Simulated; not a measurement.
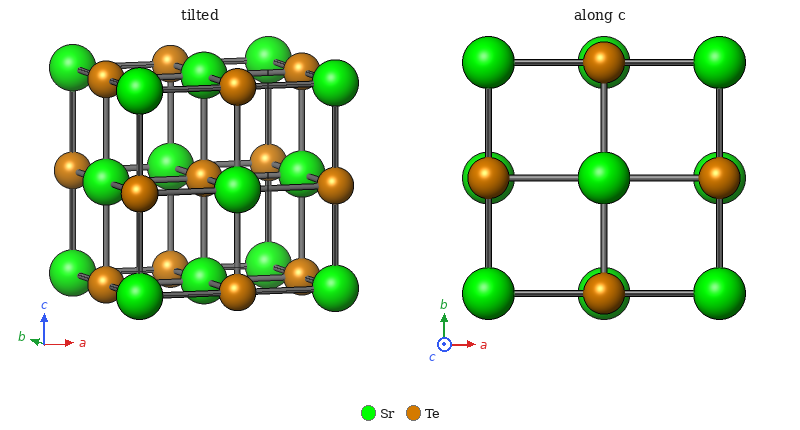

View slightly off an axis and along the c axis, drawn as a ball-and-stick model. The parallelepiped is the conventional unit cell. Cell: a = 6.34 Å, b = 6.34 Å, c = 6.34 Å, α = 90.00°, β = 90.00°, γ = 90.00°.

What is drawn is a generated cell, made by putting these elements into a known structure type (the compound may or may not exist in this form); it hasn't been relaxed. A calculation with the program used it as input.

Question: Summary of the structure:

Answer: The solid is SrTe. The space group is Fm-3m (No. 225); the lattice is face-centred cubic. Prototype: rock salt (NaCl type). Content of the cell: 4 Sr, 4 Te (Z = 4). Around each Sr lie six Te in an octahedral arrangement at about 3.2 Å. Each Te has six Sr in an octahedral arrangement at about 3.2 Å. The bonds build a three-dimensional framework.

Calculation details: unnamed code, DFT, PAW plane waves, PBE; a 420 eV plane-wave basis, k-points about 0.25 Å⁻¹ apart, Fermi-Dirac smearing of 0.011 eV, no spin polarisation.

Question: Is it conducting or gapped at this level?

Answer: A semiconductor at this level, with a gap of 1.33 eV on the k-mesh.

Question: How are the electrons shared out in a Bader analysis?

Answer: Sr +1.36 e; Te -1.36 e.

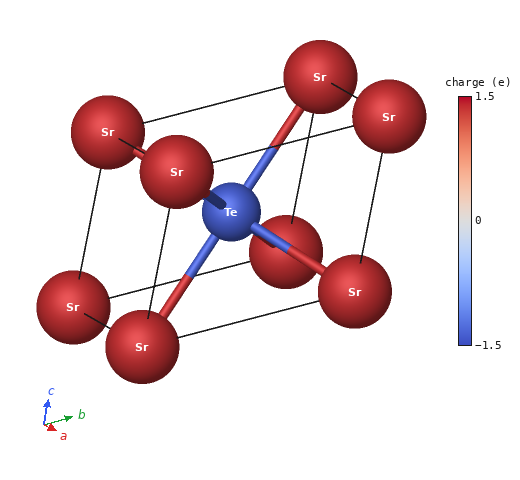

The atoms coloured by those charges. The run's cell of 2 atoms is drawn, so axes and origin can differ from the first picture.

Question: Is the structure in equilibrium?

Answer: No. All forces vanish to within 0.01 eV/Å. The pressure is 8.1 GPa, so the cell would expand.

The run behind this (2 atoms in its input) took 9.8 s of wall time on one thread (processor not recorded). The program was a development build.
